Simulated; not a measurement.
Single-point calculation of AlAs (part 1 of 2)

The run: single-point calculation of AlAs (slab, 8 atoms in the cell). Method and program: DFT, PBE, all-electron LAPW, scalar-relativistic, no spin polarisation.

Figures and captions count atoms from 1; the log counts them from 0 in places.

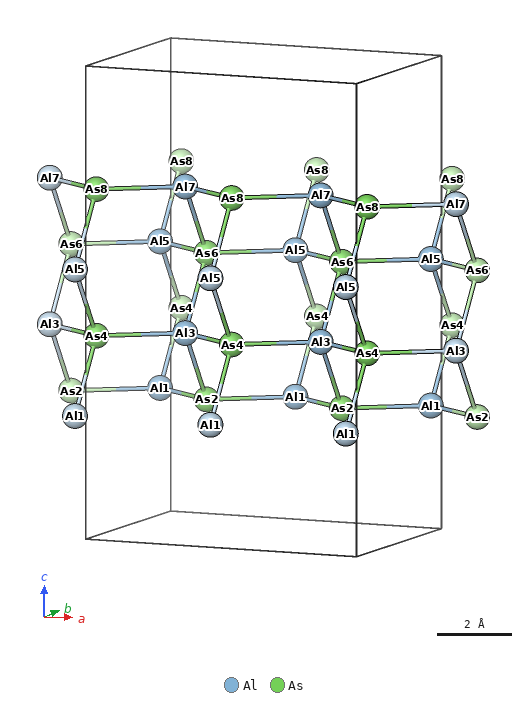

Fig. 1: The structure as given in the input (ball-and-stick view of the 2 × 1 repeat of the cell, with the vacuum cut short, seen slightly off an axis; neighbours outside the cell are drawn fainter; atoms are numbered from 1 in the order of the input).

Input:
```yaml
crystal:
  lattice:
    - [4.0506544831, 0.0, 0.0]
    - [0.0, 5.7284905064, 0.0]
    - [0.0, 0.0, 22.076]
  atoms:
    - { symbol: Al, position: [0.0, 0.875, 0.3623849039] }
    - { symbol: As, position: [0.5, 0.625, 0.3623849039] }
    - { symbol: Al, position: [0.5, 0.375, 0.4541283009] }
    - { symbol: As, position: [0.0, 0.125, 0.4541283009] }
    - { symbol: Al, position: [0.0, 0.875, 0.5458716985] }
    - { symbol: As, position: [0.5, 0.625, 0.5458716985] }
    - { symbol: Al, position: [0.5, 0.375, 0.6376150961] }
    - { symbol: As, position: [0.0, 0.125, 0.6376150961] }
kpoints:
  mp_grid: { grid: [8, 5, 1] }
scf:
  occupations: { method: fermi_dirac, width: 0.02 }
hamiltonian:
  xc: pbe
  pseudopotentials: { kind: all_electron, lapw: { basis_error: 0.001 } }
output:
  forces: true
  stress: true
  eigenvalues: true
  populations: true
  dos: { projected: true, de: 0.2, e_range: [-14, 8] }
efield:
  axis: 3
  amplitude: 0
  dipole_correction: true
```

Machine: 3 threads of Intel Xeon (Sapphire Rapids), 64 GiB of memory available, shared host.

Launched with:
```bash
dft run input.yaml --threads 3 --pin off --max-ram 8192MiB --backend cpu --events-out ev --progress --plain --runs-dir out
```

Log:
```
Al: projections on atomic orbitals take those of the free atom 1s2 2s2 2p6 3s2 3p1, of charge +0.00 (hamiltonian.pseudopotentials.projection_atoms)
As: projections on atomic orbitals take those of the free atom 1s2 2s2 2p6 3s2 3p6 3d10 4s2 4p3, of charge +0.00 (hamiltonian.pseudopotentials.projection_atoms)
LAPW: plane waves up to 8.087 Å⁻¹, error target 1.0e-3 eV per atom; small_component_spin mean_spin; Al in spheres of 1.154 Å, 11 of its electrons in bands, Dirac shells []; As in spheres of 1.327 Å, 23 of its electrons in bands, Dirac shells [] (how accurate: hamiltonian.pseudopotentials.lapw.basis_error, Limitations)
Engine: dft, x86_64-unknown-linux-gnu
Pseudopotentials: kind: all_electron
Pseudopotential: Al, LAPW, valence charge 11, lapw/all_electron/scalar/gaussian/Al, Koelling and Harmon's equation, gaussian nucleus
Pseudopotential: As, LAPW, valence charge 23, lapw/all_electron/scalar/gaussian/As, Koelling and Harmon's equation, gaussian nucleus
Functional definition: PBE
  parameter kappa = 0.804
  parameter beta = 0.06672455060314922
  exchange = pbe_x(kappa = kappa, mu = beta*pi^2/3)
  correlation = pbe_c(beta = beta)
Crystal: 8 atoms, lattice volume = 512.255 Å³
Basis set: ecut = 249.18800297645836 eV, 4577 PW (Γ), exchange–correlation at level 2
Bands: 82, of which v1, the nominal top of the filled ones, is band 68 counted from 1 (67 counted from 0)
Symmetry: 2 space group operations
k-points: 15 of 40 (time reversal used)
Non-local potential: Al, projectors of the file, none
Non-local potential: As, projectors of the file, none
Initial density: superposition of atomic densities (neutral atoms: chi_scale 0, normalization atom)
Initial wavefunctions: plane waves of lowest kinetic energy (no species holds an atomic orbital)
Functional: x = pbe(κ = 0.804, μ = 0.2195149727645171), c = pbe(β = 0.06672455060314922)
iter 1 solved again at ethr=5.28e-3 eV; its pass at ethr=1.00e-1 eV (dr2=7.18e0 eV) is discarded
SCF iter   1: F=—  HF=-272528.239681 eV  |F-HF|=—  |Δ(HF+E_count)|=         —  Δρ=2.34e-2  dr2=7.18e0  ethr=5.28e-3  p=0.000 e·Å  D=2.41e-15 V/Å  ΔV_dip=-0.00 eV  dr2_dipole=2.91e-13  V_vac-E_F(+/−)=6.10/6.10 eV  ⟨swp⟩=2.3  Hψ=7748  notcnv=0
efield: sawtooth ramp at fractional position 0.9500 (placed from the atoms, in the widest stretch of the axis that holds none; the zero of the levels goes with the place), width 0.1000; the density the first Hamiltonian is built on has a dipole p = 0.000 e·Å; the dipole correction subtracts the counter field D = 1.12e-15 V/Å, which shifts the + side's vacuum level by -0.00 eV against the − side's; the planar-averaged density in the ramp window peaks in size at 2.8e-6 e/Å³
preconditioner: auto → Resta (q_TF=auto, 2.187 Å⁻¹)  ε∞=2.1  [insulator: Δε(μ)=1.535 eV  Ē_g=9.005 eV  σ=0.020 eV  W_gap=1.00  n_scr=90 (ndim 8)  ℏωp=9.3 eV  f_vac=0.581  D(μ)=0.00/eV (n_scr^D=0)  ε∞_Penn≈2.1  vacuum switching on, ρ_ref=5.9e-3 e/Å³]
SCF iter   2: F=—  HF=-272526.450152 eV  |F-HF|=—  |Δ(HF+E_count)|=    1.79e0  Δρ=9.30e-3  dr2=8.21e-1  ethr=5.28e-3  p=0.000 e·Å  D=1.61e-7 V/Å  ΔV_dip=-0.00 eV  dr2_dipole=4.28e-13  V_vac-E_F(+/−)=4.77/4.77 eV  ⟨swp⟩=3.1  Hψ=3945  notcnv=0
SCF iter   3: F=—  HF=-272526.347170 eV  |F-HF|=—  |Δ(HF+E_count)|=   1.03e-1  Δρ=4.58e-3  dr2=2.60e-1  ethr=6.04e-4  p=-0.000 e·Å  D=-3.27e-8 V/Å  ΔV_dip=0.00 eV  dr2_dipole=8.09e-11  V_vac-E_F(+/−)=4.78/4.78 eV  ⟨swp⟩=3.1  Hψ=3863  notcnv=0
SCF iter   4: F=—  HF=-272526.331671 eV  |F-HF|=—  |Δ(HF+E_count)|=         —  Δρ=1.51e-3  dr2=5.91e-2  ethr=1.91e-4  p=0.000 e·Å  D=2.39e-6 V/Å  ΔV_dip=-0.00 eV  dr2_dipole=1.96e-9  V_vac-E_F(+/−)=4.40/4.40 eV  ⟨swp⟩=3.9  Hψ=4016  notcnv=0
the basis was enlarged: its passes take 1.8 MiB over the memory plan, 3 of 3 planned eigensolver slots
iter 5 solved again at ethr=1.39e-6 eV; its pass at ethr=4.35e-5 eV (dr2=1.89e-3 eV) is discarded
SCF iter   5: F=—  HF=-272526.327485 eV  |F-HF|=—  |Δ(HF+E_count)|=   4.19e-3  Δρ=4.33e-4  dr2=1.89e-3  ethr=1.39e-6  p=-0.000 e·Å  D=-7.97e-6 V/Å  ΔV_dip=0.00 eV  dr2_dipole=2.14e-8  V_vac-E_F(+/−)=4.42/4.42 eV  ⟨swp⟩=2.1  Hψ=6324  notcnv=0
SCF iter   6: F=—  HF=-272526.327820 eV  |F-HF|=—  |Δ(HF+E_count)|=   3.34e-4  Δρ=1.62e-4  dr2=1.91e-4  ethr=1.39e-6  p=0.000 e·Å  D=2.46e-5 V/Å  ΔV_dip=-0.00 eV  dr2_dipole=2.15e-7  V_vac-E_F(+/−)=4.41/4.41 eV  ⟨swp⟩=3.0  Hψ=3617  notcnv=0
SCF iter   7: F=—  HF=-272526.328040 eV  |F-HF|=—  |Δ(HF+E_count)|=   2.21e-4  Δρ=6.53e-5  dr2=3.30e-5  ethr=1.40e-7  p=-0.000 e·Å  D=-1.20e-4 V/Å  ΔV_dip=0.00 eV  dr2_dipole=5.08e-6  V_vac-E_F(+/−)=4.40/4.40 eV  ⟨swp⟩=3.0  Hψ=3667  notcnv=0
SCF iter   8: F=—  HF=-272526.328099 eV  |F-HF|=—  |Δ(HF+E_count)|=   5.90e-5  Δρ=4.42e-5  dr2=2.27e-4  ethr=2.42e-8  p=0.002 e·Å  D=5.84e-4 V/Å  ΔV_dip=-0.01 eV  dr2_dipole=1.20e-4  V_vac-E_F(+/−)=4.39/4.40 eV  ⟨swp⟩=3.0  Hψ=3691  notcnv=0
SCF iter   9: F=—  HF=-272526.328080 eV  |F-HF|=—  |Δ(HF+E_count)|=   1.89e-5  Δρ=1.21e-5  dr2=3.26e-6  ethr=2.42e-8  p=-0.000 e·Å  D=-6.00e-5 V/Å  ΔV_dip=0.00 eV  dr2_dipole=1.26e-6  V_vac-E_F(+/−)=4.40/4.40 eV  ⟨swp⟩=3.0  Hψ=3631  notcnv=0
SCF iter  10: F=—  HF=-272526.328082 eV  |F-HF|=—  |Δ(HF+E_count)|=   1.43e-6  Δρ=3.78e-6  dr2=1.25e-7  ethr=2.39e-9  p=-0.000 e·Å  D=-3.85e-6 V/Å  ΔV_dip=0.00 eV  dr2_dipole=4.69e-9  V_vac-E_F(+/−)=4.40/4.40 eV  ⟨swp⟩=3.0  Hψ=3624  notcnv=0
SCF iter  11: F=-272526.328082 eV  HF=-272526.328082 eV  |F-HF|=2.44e-9  |Δ(HF+E_count)|=   2.50e-7  Δρ=8.31e-7  dr2=6.11e-9  ethr=9.16e-11  p=-0.000 e·Å  D=-9.06e-8 V/Å  ΔV_dip=0.00 eV  dr2_dipole=1.14e-11  V_vac-E_F(+/−)=4.40/4.40 eV  ⟨swp⟩=3.0  Hψ=3679  notcnv=0
SCF 1 converged in 11 iterations: F = -272526.328082 eV  dr2 = 6.11e-9
```

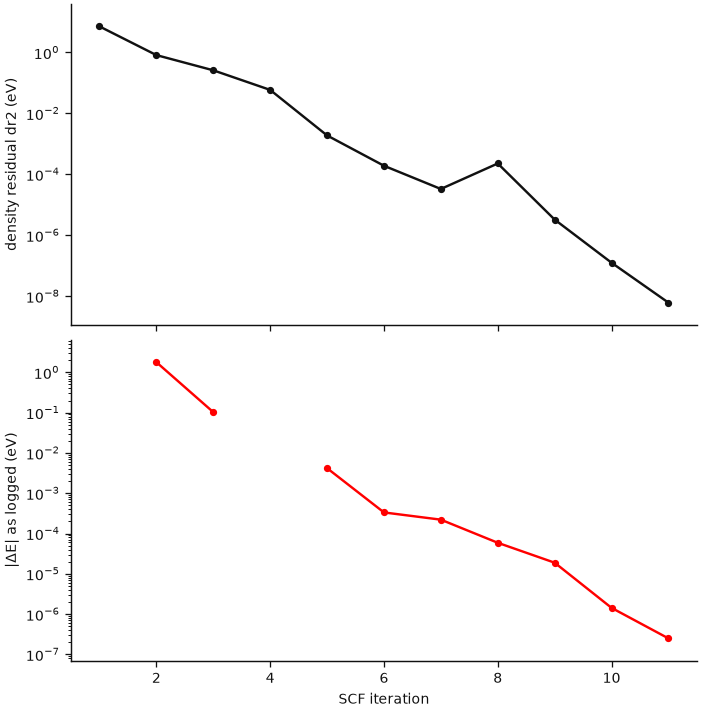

Fig. 2: Convergence of the self-consistent field: density residual dr2 and size of the energy change against the SCF iteration. The residual comes down, with one marked jump up, by a factor of about 7, at step 8.

```
SCF converged after 11 iterations
Free energy (F): -272526.328082 eV
Harris-Foulkes:  -272526.328082 eV  (|F-HF|=2.44e-9)
Internal energy: -272526.328082 eV  (E = F + TS)
E sigma→0 (E₀):  -272526.328082 eV
Fermi energy:    -0.071841 eV
Dipole field:    D = -0.000000 V/Å  (p = -0.000000 e·Å, saw-weighted, corrected)
Work function:   Φ+ = 4.3964 eV   Φ− = 4.3964 eV
Levels:          The Fermi level and band energies are counted from a zero that moves with the ramp; work functions are not
--- Per-component energies (eV) ---
  E_band       = -8477.938007
  E_kinetic    = 278066.155196
  E_xc         = -11151.528025
  E_efield     = 0.000000  (sawtooth field / dipole correction)
  E_electrostatic = -539440.955253  (all electrons and nuclei)
  E_smearing   = -0.000000  (= −TS)
  E_closure    = 0.000000  (closes the sum)
  E_atoms      = -272492.167347  (free atoms, spherical and without spin; not in F)
  Σ components = -272526.328082   (vs F -272526.328082, Δ=0.00e0)
  Basis errors (estimates in eV, not in F): energy 4.8e-4 per atom: plane waves 4.3e-4 (2.6e-4 summed), levels above the bands 2.4e-116, relativity 3.0e-8, radial functions 4.3e-5, core shells 4.7e-10; eigenvalues (radial functions only) 1.0e-6; not estimated: angular momenta, meshes, grids; target (lapw.basis_error) 1.0e-3; muffin-tin radii Al 1.154 Å, As 1.327 Å
--- Forces (eV/Å), atoms counted from 1 ---
  atom   1  Al    -0.00000000    -0.98138785     1.33280146
  atom   2  As     0.00000000     0.32152159    -1.06575808
  atom   3  Al     0.00000000     0.12423385    -0.05150082
  atom   4  As     0.00000000     0.53563842    -0.57711619
  atom   5  Al     0.00000000     0.12423148     0.05149768
  atom   6  As     0.00000000     0.53563794     0.57711007
  atom   7  Al    -0.00000000    -0.98138092    -1.33279353
  atom   8  As     0.00000000     0.32151535     1.06576459
  max |Σ_I F_I| component: 9.86e-6 eV/Å
--- Stress (GPa, compression-positive) ---
       -0.793895      -0.000000      -0.000000
       -0.000000      -0.803523      -0.000002
       -0.000000      -0.000002      -0.107304
  P = ⅓ Tr σ = -0.5682 GPa (-5.682 kbar)
--- Band table (eV; the first three rows and the last of 15) ---
  k-point 0: bands = ["-184.5991", "-184.5991", "-184.1454", "-184.1454", "-127.9854", "-127.9854", "-127.9646", "-127.9646", "-127.9626", "-127.9626", "-127.5498", "-127.5498", "-127.5278", "-127.5278", "-127.4710", "-127.4710", "-103.8787", "-103.8787", "-103.4849", "-103.4849", "-65.4352", "-65.4352", "-65.3107", "-65.3107", "-65.2897", "-65.2897", "-64.9641", "-64.9641", "-64.9443", "-64.9442", "-64.9400", "-64.9399", "-35.0297", "-35.0292", "-35.0248", "-35.0241", "-35.0174", "-35.0170", "-35.0082", "-35.0074", "-35.0020", "-35.0018", "-34.5997", "-34.5997", "-34.5950", "-34.5949", "-34.5414", "-34.5414", "-34.5258", "-34.5258", "-34.5134", "-34.5134", "-11.8833", "-11.0300", "-10.1931", "-10.1555", "-5.5891", "-4.9931", "-3.6899", "-3.2817", "-2.9294", "-2.3180", "-1.9509", "-1.5535", "-0.8709", "-0.8401", "-0.7878", "-0.5176", "0.2924", "1.2512", "1.6369", "2.5064", "2.7915", "3.0099", "3.3099", "3.9116", "4.0198", "4.2422", "4.6563", "4.8300", "4.8944", "4.9984"]
  k-point 1: bands = ["-184.5991", "-184.5991", "-184.1454", "-184.1454", "-127.9854", "-127.9854", "-127.9646", "-127.9646", "-127.9626", "-127.9626", "-127.5498", "-127.5498", "-127.5278", "-127.5278", "-127.4710", "-127.4710", "-103.8787", "-103.8787", "-103.4849", "-103.4849", "-65.4352", "-65.4352", "-65.3107", "-65.3107", "-65.2897", "-65.2897", "-64.9641", "-64.9641", "-64.9443", "-64.9442", "-64.9399", "-64.9399", "-35.0296", "-35.0292", "-35.0247", "-35.0242", "-35.0173", "-35.0171", "-35.0081", "-35.0075", "-35.0020", "-35.0018", "-34.5997", "-34.5997", "-34.5950", "-34.5949", "-34.5414", "-34.5414", "-34.5258", "-34.5258", "-34.5134", "-34.5134", "-11.7710", "-10.9885", "-10.3417", "-10.2503", "-5.3462", "-5.1973", "-4.1706", "-2.8159", "-2.4337", "-2.4256", "-2.1971", "-1.4894", "-0.8834", "-0.8471", "-0.7545", "-0.5927", "0.6817", "0.9306", "1.8445", "2.5575", "2.6838", "2.7558", "3.2769", "4.0651", "4.3269", "4.4463", "4.5111", "4.7025", "4.7409", "5.1563"]
```

The run behind this (8 atoms in its input) took 92 s on 3 threads of Intel Xeon Platinum 8488C (Sapphire Rapids). The machine was shared, so the time is rough. The program was a development build.
